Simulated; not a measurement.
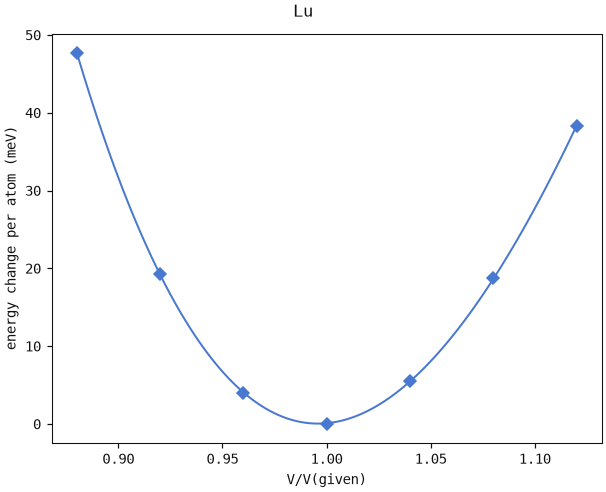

Plotted: energy change per atom against V/V(given) for Lu, space group Pm-3m (No. 221).

Starting cell:
```yaml
crystal:
  lattice:
    - [3.24879, 0.00000, 0.00000]
    - [0.00000, 3.24879, 0.00000]
    - [0.00000, 0.00000, 3.24879]
  atoms:
    - { symbol: Lu, position: [0.00000, 0.00000, 0.00000] }
```

How it was computed, with an electronic-structure code: plane-wave DFT, scalar-relativistic PAW made under PBE with cores redone for the functional, no dispersion; the given relaxed cell is scaled uniformly, energy at zero smearing counts from the unscaled cell, pressure at the given Fermi-Dirac smearing is positive in compression. Level: BLYP, no spin polarisation.

- wave cutoff: 420 eV
- smearing width: 0.1 eV
- k mesh: 11×11×11

V(given) is 34.29 Å³/atom.

This calculation gives: equilibrium volume 34.15 Å³/atom and bulk modulus 27.6 GPa.

Now the level changes from BLYP to LDA, each curve being scaled from that level's own relaxed cell. The second calculation uses k mesh 12×12×12. How do these quantities change?

The equilibrium volume falls from 34.15 to 28.38 Å³/atom (−17 %) and the bulk modulus rises from 27.6 to 34.0 GPa (+23 %). As usual, the local density approximation binds more tightly than this gradient-corrected functional.

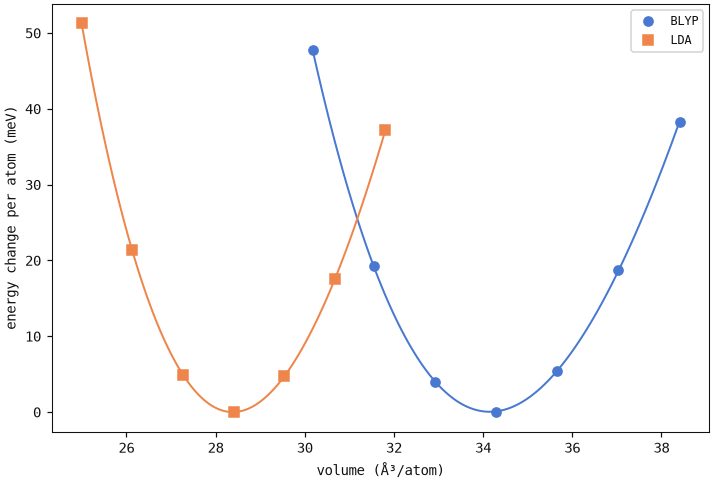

The two results together.

V0 and the bulk modulus come from third-order Birch–Murnaghan fits.

Run times: 14 timed runs behind this took 0.75 to 1.8 s of wall time each (median 1.1 s), on 2 threads (processor not recorded). The program was a development build.
